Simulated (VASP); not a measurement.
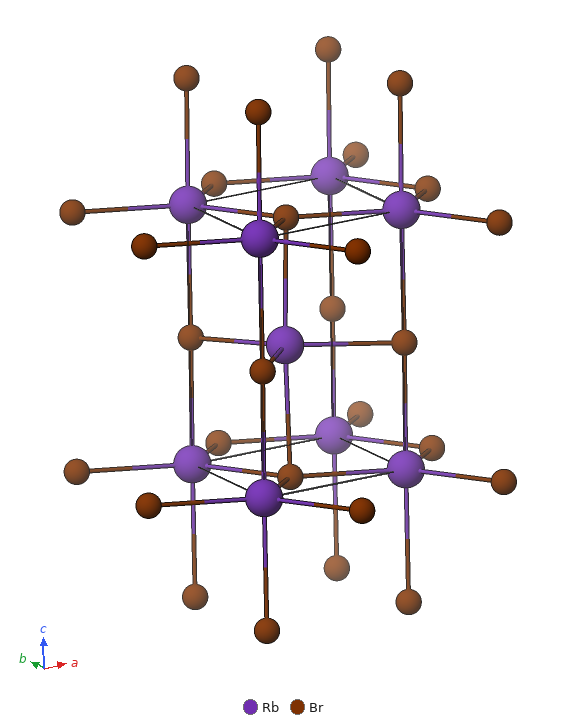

Ball-and-stick drawing of the structure, looking slightly off an axis. Atoms at the boundary of the unit cell (the box) are drawn once for each face, edge or corner they touch. A few atoms beyond the faces are included.

RbBr, a = 5.75 Å, b = 5.81 Å, c = 6.98 Å, α = 87.11°, β = 88.02°, γ = 60.45°.

All computed values are from DFT, PBE, plane waves, PAW in VASP. Settings: plane-wave cutoff 520 eV, k-points about 0.31 Å⁻¹ apart, Fermi-Dirac smearing of 0.02 eV.

**Classify it as metallic or gapped, with the value.**

An insulator at this level, with a gap of 4.08 eV, direct.

**State the hydrostatic pressure.**

The computed pressure is 0.5 GPa (compressed: it would expand).

Origin of the cell: a structure type filled with these elements by a generator (whether the compound takes this form wasn't checked). Earlier steps of the study, as a rule a relaxation of our own, may have changed the cell and positions, so they can lie some per cent off the listed ones. VASP was used for an electronic-structure calculation on it.

Time and hardware: the PBE single point behind this (4 atoms in its input) needed 2.7 min on one MPI rank of Intel Xeon Platinum 8488C. The command was `mpirun -np 1 vasp_std`. The host was shared with other jobs.
